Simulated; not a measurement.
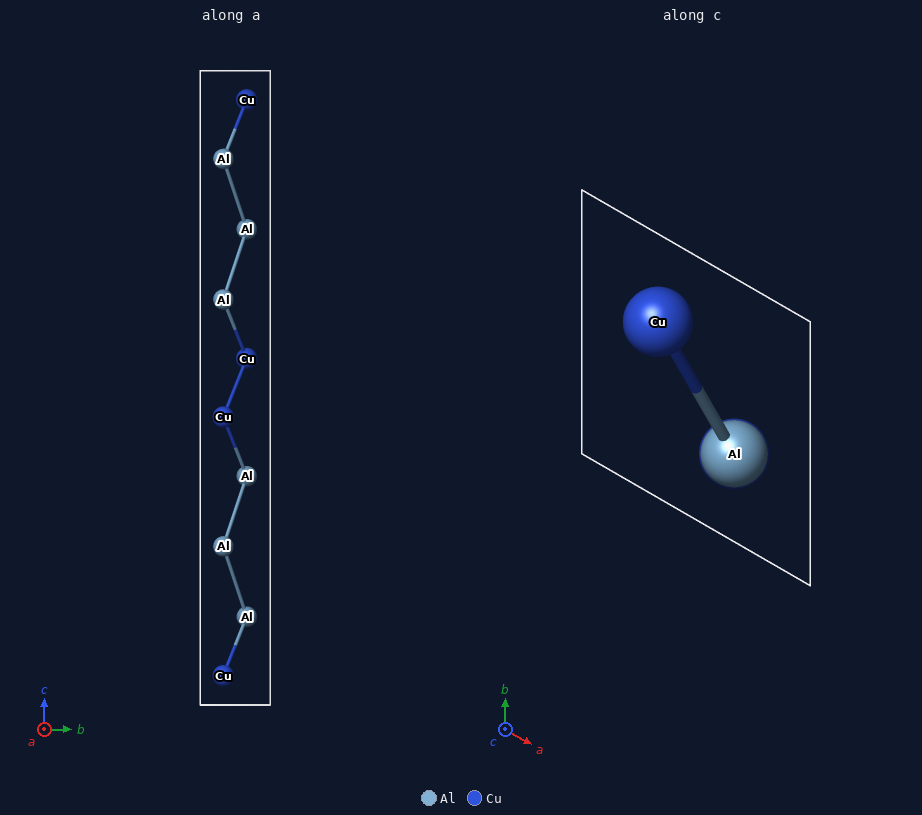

View along the a axis and along the c axis, drawn as a ball-and-stick model. Atoms at the boundary of the conventional unit cell (the box) are drawn once for each face, edge or corner they touch.

Al3Cu2, space group P6_3/mmc (No. 194), a = 2.78 Å, b = 2.78 Å, c = 21.77 Å, α = 90.00°, β = 90.00°, γ = 120.00°.

Run with DFT PBE, scalar-relativistic, plane waves, PAW and these settings: plane waves up to 420 eV, k-points on an 18×18×2 grid, Gaussian smearing of 0.1 eV, no spin polarisation.

### Predict the gap.

A metal: bands cross the Fermi level.

### How far is the cell from zero pressure?

The computed pressure is 0.0 GPa, close to zero.

The cell started as a structure type filled with these elements by a generator (whether the compound takes this form wasn't checked). Earlier steps of the study may have refined or changed the cell and positions. The program was used for an electronic-structure calculation on it.

Timing: the PBE single point behind this (10 atoms in its input) took 3.6 min (wall time) on one thread of Arm Neoverse V2, with a peak memory of 1 GiB. The host was shared with other jobs. The program was a development build.
